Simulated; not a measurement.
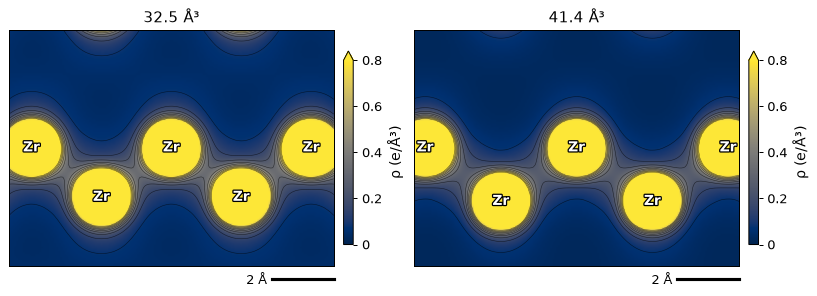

Zr. The valence pseudo-density of cells scaled evenly to different volumes (given per atom above each panel), on the (101̄) plane of each (indices in the axes of the cell below), at one length scale and on one colour scale.

A generated structure, not necessarily the stable one; spin-polarised.

Method: DFT, r2SCAN, plane waves (500 eV) with PAW, scalar-relativistic.

The largest cell:

```
CELL_PARAMETERS angstrom
0.00000 3.45803 3.45803
3.45803 0.00000 3.45803
3.45803 3.45803 0.00000
ATOMIC_POSITIONS crystal
Zr 0.12500 0.12500 0.12500
Zr 0.87500 0.87500 0.87500
```

| volume (Å³/atom) | Zr–Zr contact in the plane (Å) | ρ at its midpoint (e/Å³) | pressure (GPa) | largest moment (μB) | 
| --- | --- | --- | --- | --- |
| 32.49 | 2.763 | 0.336 | 3.2 | 1.24 | 
| 33.97 | 2.805 | ? | ? | ? | 
| 41.35 | 2.995 | 0.268 | −2.1 | 1.60 | 

Q: What values belong in the row with question marks?

A: Over the known rows ln ρ falls by 0.97 per Å of Zr–Zr distance (the line through the two), which gives 0.323 e/Å³ at 2.805 Å; the calculation gives 0.324 e/Å³. For the pressure, a straight line in volume between the neighbouring rows gives 2.3 GPa; the calculation gives 2.4. For the largest moment, a straight line in volume between the neighbouring rows gives 1.30 μB; the calculation gives 1.33.

Run times: 3 timed runs behind this (r2SCAN equation of state; inputs of 2 atoms) needed 9.1 to 9.8 s of wall time each, on 2 threads of Intel Xeon 6975P-C (Granite Rapids). Launch command: `dft run input.yaml --threads 2 --pin off --max-ram 6144MiB --backend cpu --events-out ev --progress --plain --runs-dir out`. The hosts were shared, and the program was a development build.
